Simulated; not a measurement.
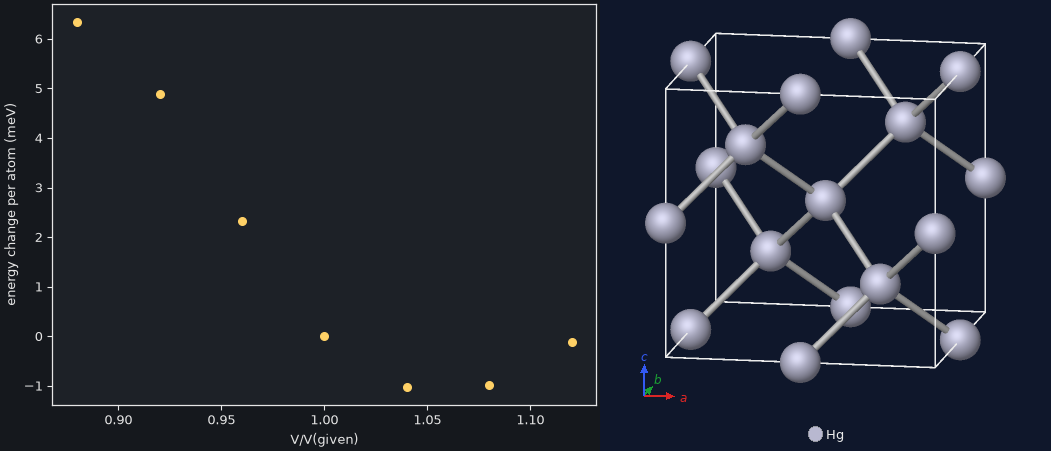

The picture above shows the energy change per atom against V/V(given) for Hg, space group Fd-3m (No. 227). The conventional cell is drawn beside the plot.

Starting cell:
```
Hg
1.0
     0.00000    3.76528    3.76528
     3.76528    0.00000    3.76528
     3.76528    3.76528    0.00000
Hg
2
Cartesian
  0.9413 0.9413 0.9413
  6.5892 6.5892 6.5892
```

Calculation: plane-wave DFT, scalar-relativistic PAW made under PBE with cores redone for the functional, no dispersion; the given relaxed cell is scaled uniformly, energy at zero smearing counts from the unscaled cell, pressure at the given Fermi-Dirac smearing is positive in compression. Level: PBE, no spin polarisation.

```json
{"setting": "wave cutoff", "value": "420 eV"}
{"setting": "smearing width", "value": "0.1 eV"}
{"setting": "k mesh", "value": "8×8×8"}
```

V(given) is 53.38 Å³/atom.

From this curve and the settings, what does the calculation give for the pressure at the same points?

The pressure goes from 0.12 GPa at V/V(given) 0.88 to −0.10 GPa at 1.12, not monotonically, and changes sign near 1.03.

```tsv
V/V(given)	pressure (GPa)
0.88	0.12
0.92	0.06
0.96	0.09
1.00	0.05
1.04	-0.01
1.08	-0.06
1.12	-0.10
```

Time and hardware: 7 timed runs behind this (PBE equation of state; inputs of 2 atoms) needed 4 to 8.6 s of wall time each (median 6.8 s), on one thread of Intel Xeon Platinum 8259CL (Skylake/Cascade Lake). Launch command: `dft run input.yaml --threads 1 --pin off --max-ram 3584MiB --backend cpu --events-out ev --progress --plain --runs-dir out`. The hosts were shared with other jobs. The program was a development build.
